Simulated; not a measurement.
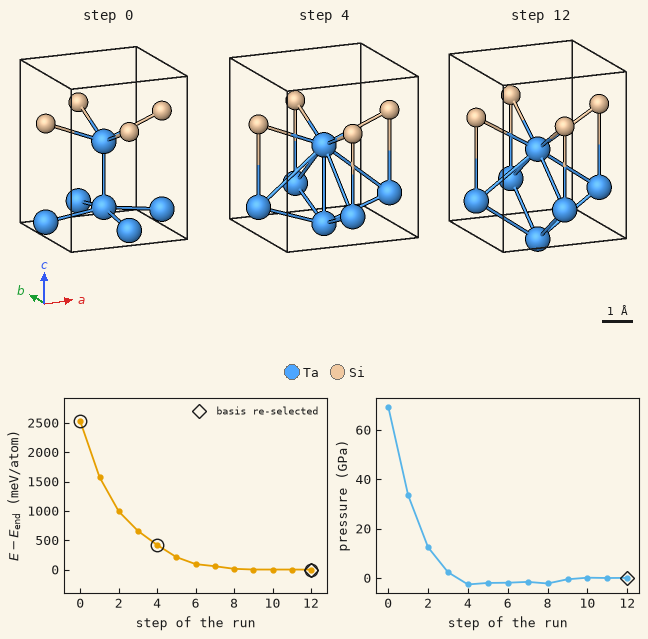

Frames of a relaxation of crystalline Ta2Si (a generated structure, set up in P4mm) (coarse preliminary run), marked on the history of the run. Style: ball-and-stick. Shown: the cell of the calculation, slightly off an axis.

Level of theory: DFT PBE, scalar-relativistic, plane waves, PAW.

Input
```yaml
crystal:
  lattice:
    - [4.30695655, 0.0, 0.0]
    - [0.0, 4.30695655, 0.0]
    - [0.0, 0.0, 5.72466429]
  atoms:
    - { symbol: Ta, position: [0.5, 0.5, 0.54962321] }
    - { symbol: Ta, position: [0.5, 0.0, 0.09352574] }
    - { symbol: Ta, position: [0.0, 0.5, 0.09352574] }
    - { symbol: Ta, position: [0.5, 0.5, 0.14544202] }
    - { symbol: Si, position: [0.5, 0.0, 0.69843247] }
    - { symbol: Si, position: [0.0, 0.5, 0.69843247] }
basis:
  ecutwfc: 420
kpoints:
  mp_grid: { grid: [4, 4, 4] }
hamiltonian:
  xc: pbe
scf:
  occupations: { method: gaussian, width: 0.1 }
  lower_state_search: "off"
output:
  forces: true
  stress: true
  eigenvalues: true
relax:
  adjacent_minimum: "off"
  f_tol: 0.04
  max_steps: 70
  cell: { stress_tol: 0.4 }
```

Launched with:
```bash
dft run input.yaml --threads 1 --pin off --max-ram 2560MiB --backend cpu --events-out ev --progress --plain --runs-dir out
```

Q: What happens along the run?

A: Over 11 accepted moves (12 points after the start) the energy falls by 2523 meV per atom. Largest force component: 4.5 eV/Å at the start, 0.00056 eV/Å at the end. Pressure: 69.42 GPa at the start and 0.04 GPa at the end. At 1 point the geometry stayed and the basis and grid were re-selected for the new cell (energy shift of 1.3 meV per atom at most each time). Ta4 moves most relative to the cell: 1.18 Å along −c. Largest moves by element: Ta 1.18 Å, Si 0.09 Å. The drawn cell changes as follows: a = b 4.307 → 4.557 Å (+5.8 %), c 5.725 → 5.858 Å (+2.3 %); the volume changes by +14.6 %. Among the contacts that change: Ta1–Ta4 2.314 → 3.158 Å, Ta1–Ta4 (another image) 3.411 → 2.700 Å, Ta4–Si5 3.345 → 2.649 Å, Ta2–Si5 2.262 → 2.929 Å. New bonds form, among them: Ta1–Ta2 (3.38 → 2.77 Å), Ta1–Ta3 (3.38 → 2.77 Å), Ta1–Ta4 (another periodic image) (3.41 → 2.70 Å). Bonds break, among them: Ta1–Ta4 (2.31 → 3.16 Å). Bond angles that change, for instance: Ta4–Ta2–Ta4 164.3° → 110.6°, Ta4–Ta2–Si5 97.9° → 55.3°, Ta4–Si5–Ta4 80.2° → 118.7°. The space group (tolerance 0.01 Å) goes from P4mm (No. 99) to P4/mmm (No. 123). From step 0 to 4: Ta4 moves most (0.65 Å), volume +25.7 %, energy −2104 meV per atom. From step 4 to 12: Ta4 moves most (0.51 Å), volume −8.8 %, energy −419 meV per atom.

```json
{"step": "0", "E − E(0), meV/atom": "0.00", "largest force component, eV/Å": "4.5261", "pressure, GPa": "69.42", "volume, Å³/atom": "17.699", "note": ""}
{"step": "1", "E − E(0), meV/atom": "-948.26", "largest force component, eV/Å": "6.0686", "pressure, GPa": "33.49", "volume, Å³/atom": "20.047", "note": ""}
{"step": "2", "E − E(0), meV/atom": "-1532.21", "largest force component, eV/Å": "3.8079", "pressure, GPa": "12.42", "volume, Å³/atom": "21.580", "note": ""}
{"step": "3", "E − E(0), meV/atom": "-1864.44", "largest force component, eV/Å": "2.9794", "pressure, GPa": "2.33", "volume, Å³/atom": "22.199", "note": ""}
{"step": "4", "E − E(0), meV/atom": "-2103.73", "largest force component, eV/Å": "2.2005", "pressure, GPa": "-2.62", "volume, Å³/atom": "22.242", "note": ""}
{"step": "5", "E − E(0), meV/atom": "-2310.39", "largest force component, eV/Å": "4.0931", "pressure, GPa": "-2.01", "volume, Å³/atom": "21.566", "note": ""}
{"step": "6", "E − E(0), meV/atom": "-2429.28", "largest force component, eV/Å": "2.0263", "pressure, GPa": "-1.92", "volume, Å³/atom": "21.138", "note": ""}
{"step": "7", "E − E(0), meV/atom": "-2464.99", "largest force component, eV/Å": "1.3272", "pressure, GPa": "-1.59", "volume, Å³/atom": "20.881", "note": ""}
{"step": "8", "E − E(0), meV/atom": "-2509.41", "largest force component, eV/Å": "0.9364", "pressure, GPa": "-2.22", "volume, Å³/atom": "20.710", "note": ""}
{"step": "9", "E − E(0), meV/atom": "-2521.39", "largest force component, eV/Å": "0.2009", "pressure, GPa": "-0.52", "volume, Å³/atom": "20.360", "note": ""}
{"step": "10", "E − E(0), meV/atom": "-2521.70", "largest force component, eV/Å": "0.0589", "pressure, GPa": "0.12", "volume, Å³/atom": "20.262", "note": ""}
{"step": "11", "E − E(0), meV/atom": "-2521.72", "largest force component, eV/Å": "0.0006", "pressure, GPa": "-0.01", "volume, Å³/atom": "20.280", "note": ""}
{"step": "12", "E − E(0), meV/atom": "-2523.07", "largest force component, eV/Å": "0.0006", "pressure, GPa": "0.04", "volume, Å³/atom": "20.280", "note": "same geometry, new basis"}
```

The PBE cell relaxation behind this (6 atoms in its input) needed 3 min on one thread of Intel Xeon at 2.5 GHz (Skylake/Cascade Lake), with a peak memory of 0.39 GiB. The host was shared, so the time is rough. The program was a development build.
